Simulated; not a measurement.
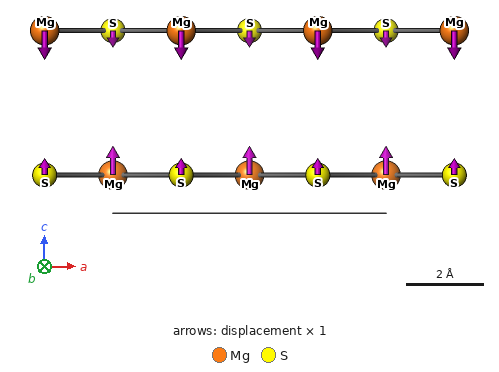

This is a relaxation of a free-standing layer of MgS (a generated structure, set up in P4/nmm) (coarse preliminary run). The starting structure is drawn; purple arrows show the displacements (the part carried along by the change of the cell is left out), at their true length.

A ball-and-stick model of the 2 × 1 repeat of the cell, outlined in the plane, without the vacuum, seen along the b axis.

Computed with DFT PBE+D3(BJ), scalar-relativistic, plane waves, PAW. Set-up: plane-wave cutoff 420 eV; k-point mesh 6 × 6 × 1; occupations gaussian; smearing width 0.1 eV; no spin polarisation; cell and atoms relaxed; force threshold 0.04 eV/Å; at most 70 steps.

Atoms of which element are displaced furthest, and by how much?

Answer. Magnesium: up to 0.77 Å, against 0.45 Å for sulfur.

What did the optimiser do to the structure, and how much energy did it gain?

Answer. The largest moves relative to the cell and the layer's centre, 0.77 Å, are those of Mg atoms. By element the largest moves are Mg 0.77 Å, S 0.45 Å. In the plane the drawn cell goes a 7.145 → 7.113 Å (−0.4 %), b 3.572 → 3.557 Å (−0.4 %). Among the contacts that change: Mg–S 3.780 → 2.554 Å, Mg–S 2.526 → 2.536 Å. New near contacts form, among them: Mg–S (3.78 → 2.55 Å). Among the angles between lasting bonds that change: Mg–S–Mg 180.0° → 165.4°, S–Mg–S 180.0° → 165.4°. After 6 accepted moves (7 points after the start) the energy has fallen by 0.976 eV per cell of the calculation. The largest force component goes from 0.39 to 0.011 eV/Å. The SCF was repeated once at an unchanged geometry on a basis and grid sized afresh for the cell, which shifted the energy by less than 0.05 meV per cell of the calculation at most. The program noted that it reset the height of the cell.

Cost: the PBE+D3(BJ) cell relaxation behind this (4 atoms in its input) took 34 s of wall time on one thread of Arm Neoverse V2, with a peak memory of 0.48 GiB. Command: `dft run input.yaml --threads 1 --pin off --max-ram 2560MiB --backend cpu --events-out ev --progress --plain --runs-dir out`. The host was shared with other jobs. The program was a development build.
